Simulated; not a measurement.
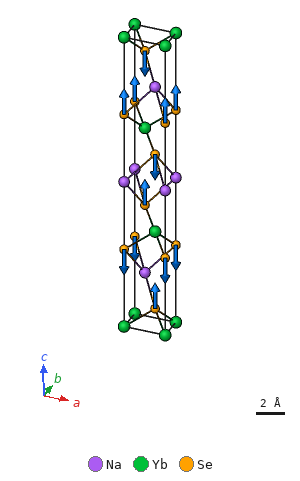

This is a relaxation of solid NaYbSe2 (built on the NaFeO2 type). The starting structure is drawn; blue arrows show the displacements (the part carried along by the change of the cell is left out), magnified 10 times.

Style: ball-and-stick. Shown: the conventional cell (3 times the calculation's cell), slightly off an axis. Lengths and directions refer to the drawn axes.

Theory: DFT PBE, scalar-relativistic, plane waves, PAW.

The input:
```yaml
crystal:
  lattice:
    - [1.9937835711, 1.1511114814, 7.2381951863]
    - [-1.9937835711, 1.1511114814, 7.2381951863]
    - [0.0, -2.3022229629, 7.2381951863]
  atoms:
    - { symbol: Na, position: [0.5, 0.5, 0.5] }
    - { symbol: Yb, position: [0.0, 0.0, 0.0], spin: 1.0 }
    - { symbol: Se, position: [0.2667, 0.2667, 0.2667] }
    - { symbol: Se, position: [0.7333, 0.7333, 0.7333] }
basis:
  ecutwfc: 420
  ecutrho_ratio: 4
kpoints:
  mp_grid: { grid: [10, 10, 10] }
hamiltonian:
  xc: pbe
scf:
  occupations: { method: gaussian, width: 0.05 }
output:
  forces: true
  stress: true
  eigenvalues: true
  populations: true
magnetization:
  spin_polarized: true
relax:
  f_tol: 0.01
  max_steps: 60
  cell: { stress_tol: 0.04 }
```

Run as
```bash
dft run input.yaml --threads 4 --pin off --max-ram 7168MiB --backend cpu --events-out ev --progress --plain --runs-dir out
```

**Which element moves most?**

Selenium: up to 0.20 Å, against 0.00 Å for ytterbium.

**What happened in the run?**

The largest moves relative to the cell, 0.20 Å, are those of Se3 and Se4. Se3 goes along −c. Yb and Na stay in place. Cell: a = b 3.988 → 4.134 Å (+3.7 %), c 21.715 → 20.872 Å (−3.9 %). Volume +3.3 %. Some distances before and after: Yb2–Se3 2.719 → 2.868 Å, Na1–Se3 3.165 → 3.044 Å. Bond angles that change, for instance: Na1–Se4–Na1 78.1° → 85.5°, Se3–Na1–Se4 101.9° → 94.5°, Se3–Na1–Se3 78.1° → 85.5°. The space group stays R-3m (No. 166). The energy falls by 98.1 meV per atom in 4 accepted moves (5 points after the start). Largest force component: 1.6 eV/Å at the start, 0.0032 eV/Å at the end. The pressure goes from 5.48 to −0.03 GPa. At 1 point the geometry stayed and the basis and grid were re-selected for the new cell (energy shift of less than 0.05 meV per atom at most each time).

Limits of the set-up: 4f states are treated without a Hubbard U.

A run of the PBE cell relaxation behind this (4 atoms in its input) took 52 s of wall time on 4 threads of AMD EPYC 9R45 (Zen 5), with a peak memory of 1.1 GiB. The host was shared, so the time is rough. The program was a development build.
